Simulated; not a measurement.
# Band-structure calculation of LiF

- system: LiF (I-4m2, 2 atoms in the cell)
- method: DFT, PBE, plane waves, PAW, no spin polarisation

The structure was built on a prototype by a generator. The geometry comes from this level: r2SCAN (a point of a series of strains). It belongs to a series of runs on one base structure; here: epitaxial_xy strain +0.4%.

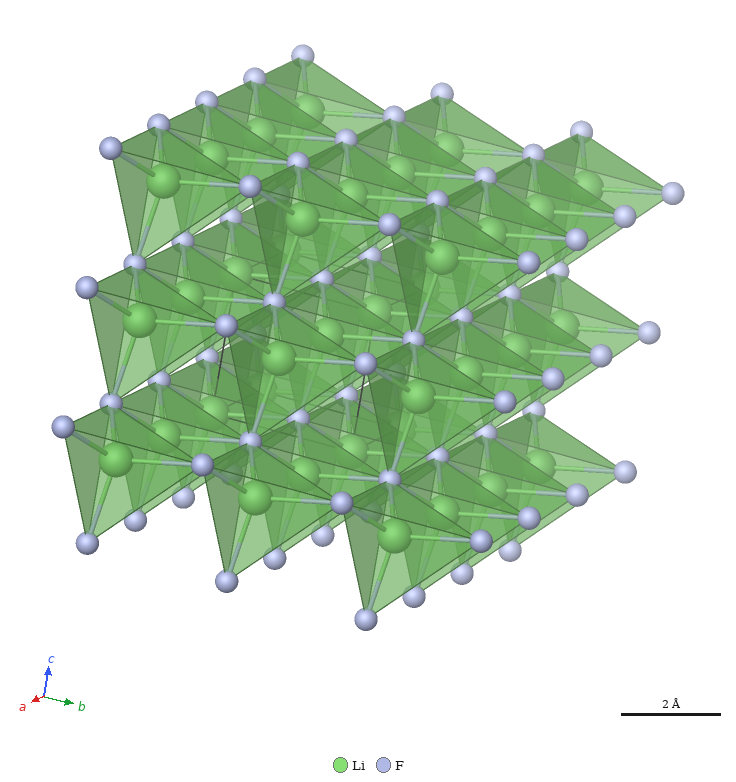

The structure as given in the input (polyhedral view of the reduced cell, repeated 3 × 2 × 2, seen slightly off an axis; polyhedra are completed across the faces of the cell).

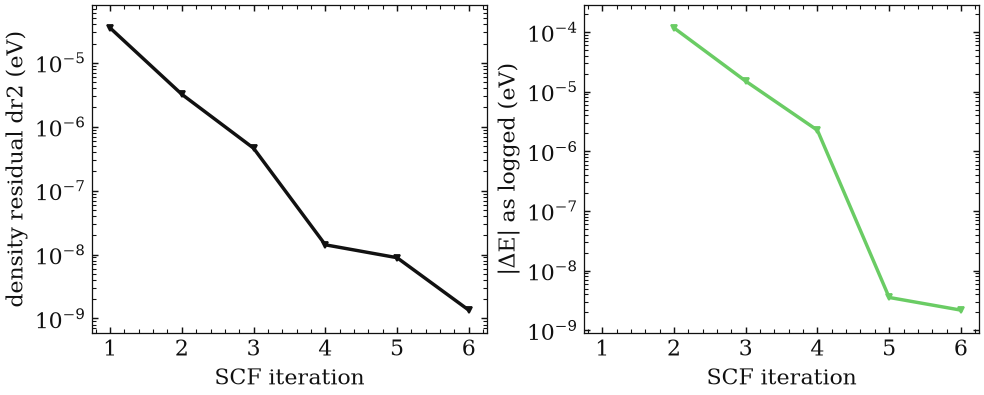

Convergence of the self-consistent field: density residual dr2 and size of the energy change against the SCF iteration. The residual falls at every step.

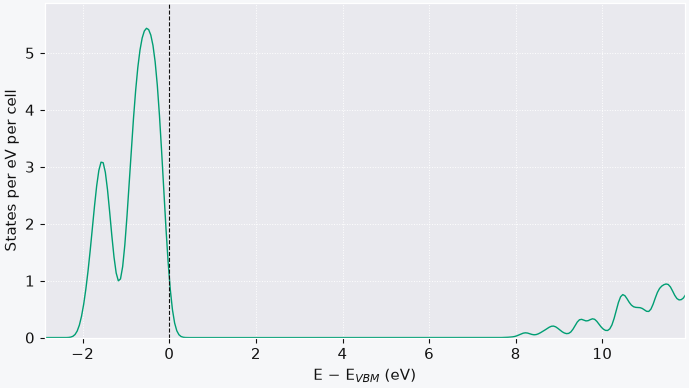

Density of states (the curve is built from the levels of the k mesh with Gaussians 0.3 eV wide, which also blur the band edges), with energies from the valence-band top. There is a gap of 7.91 eV on the k-point mesh. Small ripples come from the finite k-point mesh.

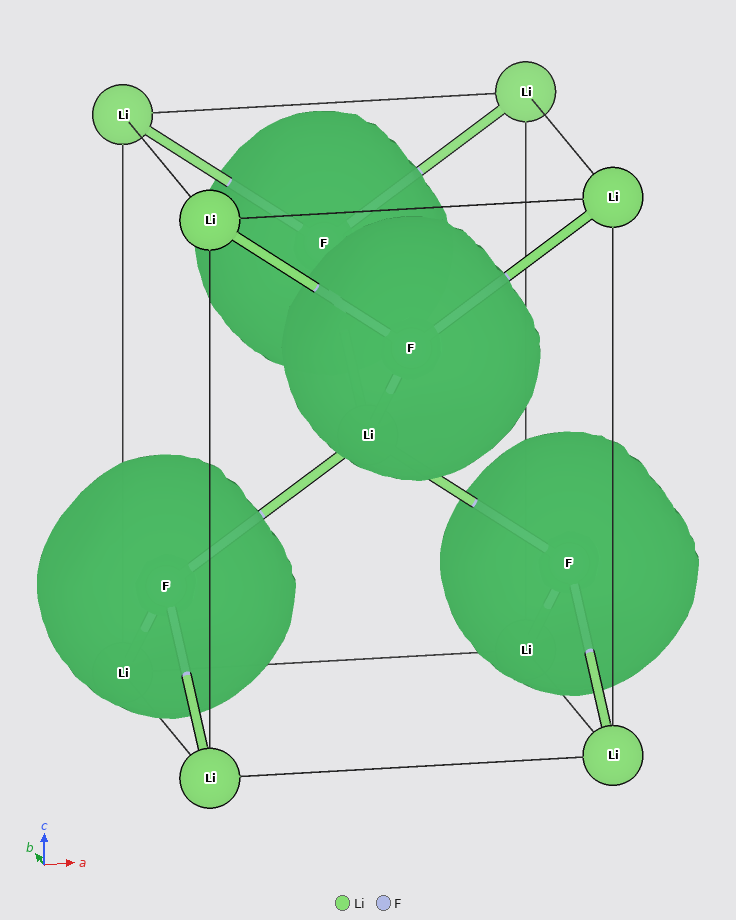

Isosurface of the ELF at 0.6 (green), seen slightly off an axis. Core shells and regions of very low density are left out. Sticks mark near contacts. The outline is the cell set on symmetry axes. Profiles from the grid: Li–F (1.86 Å): the ELF is about 0.45 at the midpoint. The fields are those of the smooth PAW valence density.

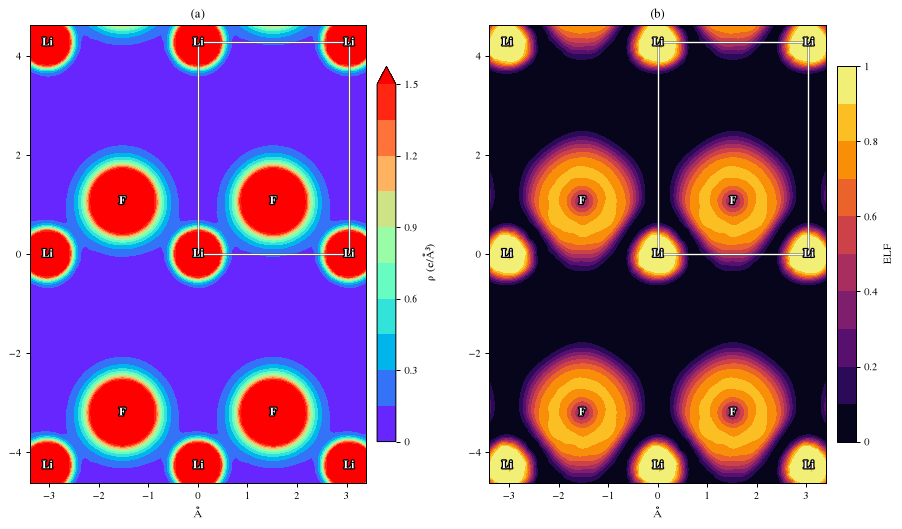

(a) valence charge density (pseudo); (b) electron localisation function on the (100) plane of the conventional cell. The plane passes through Li and F nuclei. Li–F (1.86 Å): the density is about 0.4 e/Å³ at the midpoint; the ELF is about 0.45 at the midpoint. Away from the nuclei the density in this plane falls to 0.01 e/Å³ at its lowest. The strong features right at Li lie inside the PAW spheres (semicore, d or f shells) and say nothing about bonding.

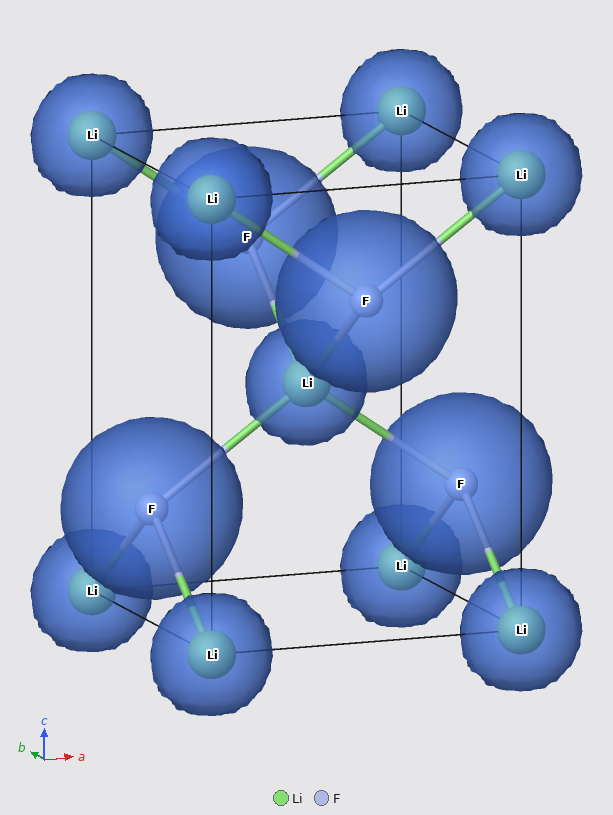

Isosurface of the valence charge density (pseudo) at 0.6 e/Å³ (blue), seen slightly off an axis. Sticks mark near contacts. The outline is the cell set on symmetry axes. At this value the density breaks into separate islands; it holds about 80 % of the electrons treated as valence (semicore included). It is pinched off along the Li–F (1.86 Å) contacts. On the grid the lowest density along these lines, outside the cores, is 0.3 e/Å³ (Li–F, 1.86 Å).

These pictures come from the run below.

### Input file
```yaml
crystal:
  lattice:
    - [0.0, 2.152545607, 2.1342161016]
    - [2.152545607, 0.0, 2.1342161016]
    - [2.152545607, 2.152545607, 0.0]
  atoms:
    - { symbol: Li, position: [0.0, 0.0, 0.0] }
    - { symbol: F, position: [0.25, 0.25, 0.25] }
kpoints:
  mp_grid: { grid: [10, 10, 10] }
  band_path:
    path:
      - [0.0, 0.0, 0.0]
      - [-0.5, -0.5, 0.0]
      - [-0.375, -0.375, 0.25]
      - [-0.375, 0.0, 0.375]
      - [0.0, 0.0, 0.5]
      - [-0.5, -0.25, 0.25]
    npoints: 1
hamiltonian:
  xc: pbe
scf:
  occupations: { method: fermi_dirac, width: 0.02 }
  n_extra_bands: 4
output:
  forces: true
  stress: true
  eigenvalues: true
  write_density: true
  write_potential: true
  elf: true
  volumetric_format: npy
```

Launched with:
```bash
dft run input.yaml --threads 4 --pin off --max-ram 3686MiB --backend cpu --events-out ev --progress --plain --runs-dir out
```

### The program's output
```
scf.n_extra_bands = 4 over 5 filled bands (N_el = 10.0): the run solves 9 bands
Engine: dft, x86_64-unknown-linux-gnu
Pseudopotentials: kind: paw
Pseudopotential: Li, paw, valence charge 3, recommended cutoff 420 eV (normal), Li.paw
Pseudopotential: F, paw, valence charge 7, recommended cutoff 420 eV (normal), F.paw
Functional definition: PBE
  parameter kappa = 0.804
  parameter beta = 0.06672455060314922
  exchange = pbe_x(kappa = kappa, mu = beta*pi^2/3)
  correlation = pbe_c(beta = beta)
Crystal: 2 atoms, lattice volume = 19.778 Å³
Basis set: ecut = 420 eV, 379 PW (Γ), exchange–correlation on 48×48×48 points (8 copies of the dense FFT grid, shifted against one another)
Bands: 9, of which v1, the nominal top of the filled ones, is band 5 counted from 1 (4 counted from 0)
Symmetry: 8 space group operations
Space group: I-4m2 (ITA 119), of the structure as read, at distance tolerance 2.7e-5 Å
k-points: 102 of 1000 (time reversal used)
Non-local potential: Li, projectors of the file, l = 0: 3, l = 1: 2, l = 2: 1
Non-local potential: F, projectors of the file, l = 0: 2, l = 1: 2, l = 2: 1
PAW form: soft (Blöchl's): semilocal exchange-correlation on the pseudo side does not see the compensation charge
PAW one-centre angular grid: Li, 110 points (default); XC on 64 Gauss nodes
PAW one-centre angular grid: F, 110 points (default); XC on 64 Gauss nodes
Initial density: superposition of atomic densities (neutral atoms: chi_scale 0, normalization atom), corrected by the library's trained network
Initial wavefunctions: pseudopotential atomic-orbital guess
Functional: x = pbe(κ = 0.804, μ = 0.2195149727645171), c = pbe(β = 0.06672455060314922)
SCF iter   1: F=—  HF=-1016.154878 eV  |F-HF|=—  |Δ(HF+E_count)|=         —  Δρ=6.16e-4  dr2=3.51e-5  ethr=1.77e-3  ⟨swp⟩=5.9  Hψ=5838  notcnv=0
preconditioner: auto → none  [insulator: Δε(μ)=7.909 eV  Ē_g=21.824 eV  σ=0.020 eV  W_gap=1.00  n_scr=0 (ndim 8)  ℏωp=23.6 eV  f_vac=0.078  D(μ)=0.00/eV (n_scr^D=0)  ε∞_Penn≈2.2]
SCF iter   2: F=—  HF=-1016.154995 eV  |F-HF|=—  |Δ(HF+E_count)|=   1.17e-4  Δρ=2.35e-4  dr2=3.21e-6  ethr=3.51e-7  ⟨swp⟩=2.0  Hψ=2355  notcnv=0
SCF iter   3: F=—  HF=-1016.155010 eV  |F-HF|=—  |Δ(HF+E_count)|=   1.50e-5  Δρ=7.76e-5  dr2=4.61e-7  ethr=3.21e-8  ⟨swp⟩=2.2  Hψ=1318  notcnv=0
iter 4 did not close the SCF: its close was put off for the readings that it lacked (scf_convergence_deferred on its scf_iter line)
SCF iter   4: F=-1016.155012 eV  HF=-1016.155012 eV  |F-HF|=6.02e-9  |Δ(HF+E_count)|=   2.25e-6  Δρ=1.14e-5  dr2=1.42e-8  ethr=4.61e-9  ⟨swp⟩=2.0  Hψ=1428  notcnv=0
iter 5 did not close the SCF: its close was put off for the readings that it lacked (scf_convergence_deferred on its scf_iter line)
SCF iter   5: F=-1016.155012 eV  HF=-1016.155012 eV  |F-HF|=7.44e-9  |Δ(HF+E_count)|=   3.54e-9  Δρ=8.52e-6  dr2=8.93e-9  ethr=1.42e-10  ⟨swp⟩=2.0  Hψ=1326  notcnv=0
SCF iter   6: F=-1016.155012 eV  HF=-1016.155012 eV  |F-HF|=1.12e-9  |Δ(HF+E_count)|=   2.17e-9  Δρ=3.32e-6  dr2=1.35e-9  ethr=8.93e-11  ⟨swp⟩=4.3  Hψ=3735  notcnv=0
SCF 1 converged in 6 iterations: F = -1016.155012 eV  dr2 = 1.35e-9
  greatest PAW one-centre occupation: 1.000 electrons in one spin orbital (limit 2), on the Li atom at site 0 (counted from 0), in its partial waves of l = 0
NSCF: frozen V_eff on 6 k-points
SCF converged after 6 iterations
Free energy (F): -1016.155012 eV
Harris-Foulkes:  -1016.155012 eV  (|F-HF|=1.12e-9)
Internal energy: -1016.155012 eV  (E = F + TS)
E sigma→0 (E₀):  -1016.155012 eV
Fermi energy:    3.107216 eV
--- Per-component energies (eV) ---
  E_band       = -132.492836
  E_kinetic    = 230.693176
  E_local      = -735.574853  (includes V_loc(G=0)·N_el)
  E_nonlocal   = 40.497230
  E_hartree    = 264.290496
  E_xc         = -91.699325
  E_vxc        = -117.587294  (∫ρ·V_xc dr)
  E_paw        = -221.873541  (= ΣΔE_a)
  E_vpaw       = -79.105130  (= ΣTr[D̂ρ^β])
  E_aug_tail   = 0.002007  (compensation charges beyond the density's cutoff)
  E_ewald      = -502.490202
  E_smearing   = -0.000000  (= −TS)
  E_closure    = -0.000000  (closes the sum)
  Σ components = -1016.155012   (vs F -1016.155012, Δ=0.00e0)
--- Forces (eV/Å), atoms counted from 1 ---
  atom   1  Li     0.00000000     0.00000000    -0.00000000
  atom   2  F      0.00000000     0.00000000     0.00000000
  max |Σ_I F_I| component: 1.39e-16 eV/Å
--- Stress (GPa, compression-positive) ---
        2.778862      -0.000000       0.000000
       -0.000000       2.778862       0.000000
        0.000000       0.000000       2.918432
  P = ⅓ Tr σ = 2.8254 GPa (28.254 kbar)
--- Band table (eV; the first three rows and the last of 102) ---
  k-point 0: bands = ["-41.1775", "-20.2063", "-0.8801", "-0.8801", "-0.8654", "7.0409", "18.6125", "18.6179", "18.6179"]
  k-point 1: bands = ["-41.1739", "-20.1899", "-1.0968", "-0.9068", "-0.8954", "7.3259", "18.3831", "18.6703", "18.6799"]
  k-point 2: bands = ["-41.1645", "-20.1460", "-1.6368", "-0.9759", "-0.9596", "8.1007", "17.5524", "18.7068", "18.7549"]
  k-point 101: bands = ["-41.1271", "-19.9657", "-2.2700", "-1.6963", "-1.6963", "9.7516", "15.1424", "18.5854", "18.5854"]
```

### File v_z.tsv
```
# z_ang	v_es[eV]	v_tot[eV]
# format = dft-planar-average/11
# xc	pbe
# density_cutoff_ev	1680
# datasets	Li=:simpson_from_first_knot:soft	F=:simpson_from_first_knot:soft
# lattice	0.000000000	2.152545607	2.134216102
# lattice	2.152545607	0.000000000	2.134216102
# lattice	2.152545607	2.152545607	0.000000000
# sites	2
# site	3	0.000000000	0.000000000	0.000000000
# site	9	1.076272803	1.076272803	1.067108051
0.000000	-8.066539e-1	-1.024590e1
0.126840	-1.945750e0	-1.206944e1
0.253680	-2.827281e0	-1.349362e1
0.380520	-3.332722e0	-1.434993e1
0.507360	-3.432746e0	-1.461191e1
0.634200	-3.087142e0	-1.428219e1
0.761040	-2.384187e0	-1.346410e1
0.887880	-1.490399e0	-1.232346e1
1.014720	-4.405585e-1	-1.089588e1
1.141560	8.595031e-1	-9.094872e0
1.268400	2.369931e0	-6.977930e0
1.395240	3.929961e0	-4.710910e0
1.522080	5.324286e0	-2.551834e0
1.648920	6.086443e0	-1.068490e0
1.775760	6.095017e0	-4.197545e-1
1.902599	5.867162e0	-6.872851e-2
2.029439	5.581560e0	1.134532e-1
2.156279	5.110029e0	-8.272655e-2
2.283119	4.382942e0	-8.047355e-1
2.409959	3.468564e0	-2.076375e0
2.536799	2.513274e0	-3.709910e0
2.663639	1.588604e0	-5.438657e0
2.790479	8.238122e-1	-7.018102e0
2.917319	1.681540e-1	-8.491432e0
```

### Results in brief

```tsv
quantity	value
outcome	converged
space group (tolerance 0.01 Å)	I-4m2 (119)
electrons treated	10
free energy	−1016.1550 eV
Fermi energy	3.107 eV
gap on the k-point mesh	7.91 eV
pressure	2.83 GPa
largest force (length of the vector)	under 0.001 eV/Å
hardware	4 threads of an x86-64 CPU, shared host
wall time	3.6 s (CPU time 5.5 s)
peak memory	0.33 GiB
```
